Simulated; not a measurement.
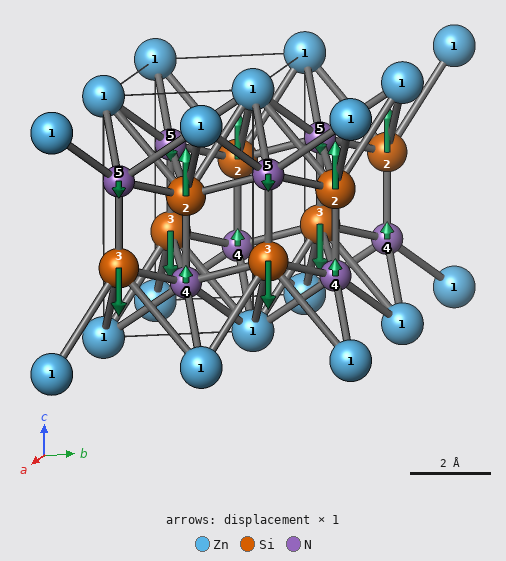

This is a relaxation of solid ZnSi2N2 (a generated structure, set up in P-3m1) (coarse preliminary run). The starting structure is drawn; green arrows show the displacements (the part carried along by the change of the cell is left out), at their true length.

A ball-and-stick model of the cell of the calculation, repeated 2 × 2 × 1 with one cell outlined, seen slightly off an axis.

These are results of DFT PBE, scalar-relativistic, plane waves, PAW, not measurements. (plane-wave cutoff 420 eV; k-point mesh 6 × 6 × 4; occupations gaussian; smearing width 0.1 eV; no spin polarisation; cell and atoms relaxed; force threshold 0.04 eV/Å; at most 70 steps)

> Describe the change and its energy.

Over 21 accepted moves (26 points after the start) the energy falls by 1547 meV per atom. The largest force component goes from 2 to 0.017 eV/Å. The pressure goes from −13.41 to −0.05 GPa. The line search rejected the trial step at point 12 of the run, counted from 0. The SCF was repeated 4 times at an unchanged geometry on a basis and grid sized afresh for the cell, which shifted the energy by 43.6 meV per atom at most. The largest moves relative to the cell, 1.27 Å, are those of Si2 and Si3. Si2 goes along +c. Largest moves by element: Si 1.27 Å, N 0.46 Å. Zn stays in place. The drawn cell changes as follows: a = b 3.812 → 2.870 Å (−24.7 %), c 6.272 → 9.396 Å (+49.8 %); the volume changes by −15.1 %. Some distances before and after: Si2–Si3 2.667 → 5.076 Å, Si2–N4 2.258 → 4.191 Å, Si2–Si2 3.812 → 2.870 Å, Zn1–N4 2.739 → 3.345 Å. The space group stays P-3m1 (No. 164).

The PBE cell relaxation behind this (5 atoms in its input) needed 1.7 min of wall time on one thread of Intel Xeon at 2.7 GHz, with a peak memory of 0.4 GiB. The command was `dft run input.yaml --threads 1 --pin off --max-ram 2560MiB --backend cpu --events-out ev --progress --plain --runs-dir out`. The host was shared, and the program was a development build.
